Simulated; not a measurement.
```xyz
6
Lattice="5.4289 0.0000 0.0000 -2.7145 4.7016 0.0000 0.0000 0.0000 3.4528" Properties=species:S:1:pos:R:3 pbc="T T T"
Al    0.0000    3.1344    0.0000
Al    2.7145    1.5672    0.0000
Ga    0.0000    0.0000    1.7264
N     0.0000    3.1344    1.7264
N     2.7145    1.5672    1.7264
N     0.0000    0.0000    0.0000
```

Space group P6/mmm; a structure generated by program, which may or may not match a known phase.

The calculation used DFT PBE, scalar-relativistic, plane waves, PAW.

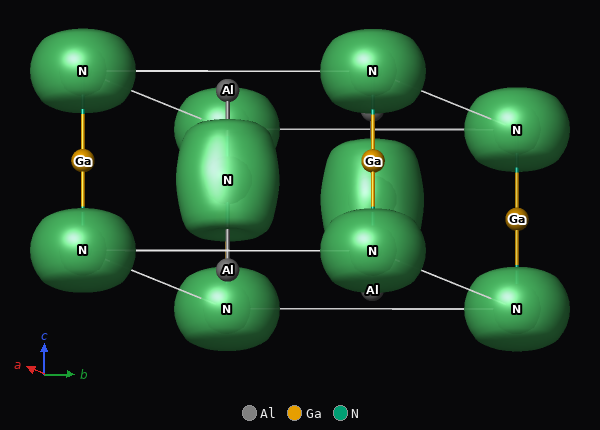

Al2GaN3. Isosurface of the electron localisation function at 0.7 (green), seen at an oblique angle. Core shells and regions of very low density are left out. Sticks mark near contacts.

In a PAW calculation such maps are meaningful between the atoms, not at the nuclei.

What do the ELF domains correspond to?

Answer. At this value the surface marks out two regions on N in which the atom's valence shell and bonds are merged and one region wrapped around N (its valence shell), counted in one cell of 6 atoms. Regions shared between cells count once. Along the contacts the grid gives the following. Al–N (1.73 Å): the ELF peaks at about 0.85 in the valence shell of N, 0.8 Å from its nucleus, and is about 0.80 at the midpoint. Ga–N (1.73 Å): the ELF peaks at about 0.80 in the valence shell of N, 0.6 Å from its nucleus, and is about 0.55 at the midpoint.

Which way does charge flow, and how much by Bader's partition?

Answer. Electrons move from Al and Ga towards N. Bader charges: Al +2.19, Ga +1.60 and N −2.18 to −1.62 e.

Cost: the PBE single point behind this (6 atoms in its input) took 1.7 min of wall time on one thread of Arm Neoverse V2, with a peak memory of 0.63 GiB. The command was `dft run input.yaml --threads 1 --pin off --max-ram 2560MiB --backend cpu --events-out ev --progress --plain --runs-dir out`. The host was shared, so the time is rough. The program was a development build.
